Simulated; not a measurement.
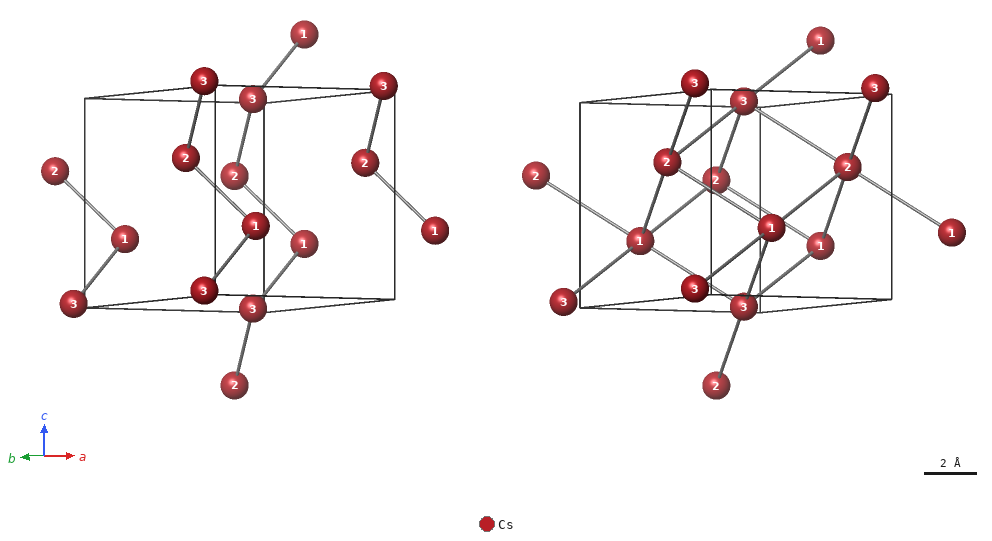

Two geometries of crystalline Cs (built on the trigonal selenium_152 type) (coarse preliminary run), drawn at one scale. One is the start of a relaxation, the other its converged end. A ball-and-stick model of the cell of the calculation, seen from a free direction.

Computed with DFT PBE, scalar-relativistic, plane waves, PAW. Set-up: plane-wave cutoff 420 eV; k-point mesh 3 × 3 × 2; occupations gaussian; smearing width 0.1 eV; no spin polarisation; cell and atoms relaxed; force threshold 0.04 eV/Å; at most 70 steps.

### Which geometry has the lower energy?

The right one is the relaxed one. Case: trigonal selenium type (P3_121, No. 152). The largest moves relative to the cell, 0.80 Å, are those of Cs1, Cs2 and Cs3. Cs1 goes along +a. The volume changes by −1.0 %, with a = b 7.265 → 7.301 Å (+0.5 %), c 8.242 → 8.079 Å (−2.0 %). Among the contacts that change: Cs1–Cs2 3.949 → 5.015 Å, Cs1–Cs2 (another image) 5.717 → 4.996 Å. Bond angles that change, for instance: Cs2–Cs1–Cs3 103.1° → 86.1°. The space group, which depends on the tolerance, stays P3_121 (No. 152). Over 5 accepted moves (6 points after the start) the energy falls by 0.629 eV per cell of the calculation. The largest force component goes from 0.62 to 0.0041 eV/Å. Pressure: 0.29 GPa at the start and 0.01 GPa at the end. At 1 point the geometry stayed and the basis and grid were re-selected for the new cell (energy shift of less than 0.05 meV per cell of the calculation at most each time).

Limits of the set-up: the k-point mesh may be coarse for a cell with partly filled bands.

The PBE cell relaxation behind this (3 atoms in its input) took 20 s of wall time on one thread (processor not recorded). The program was a development build.
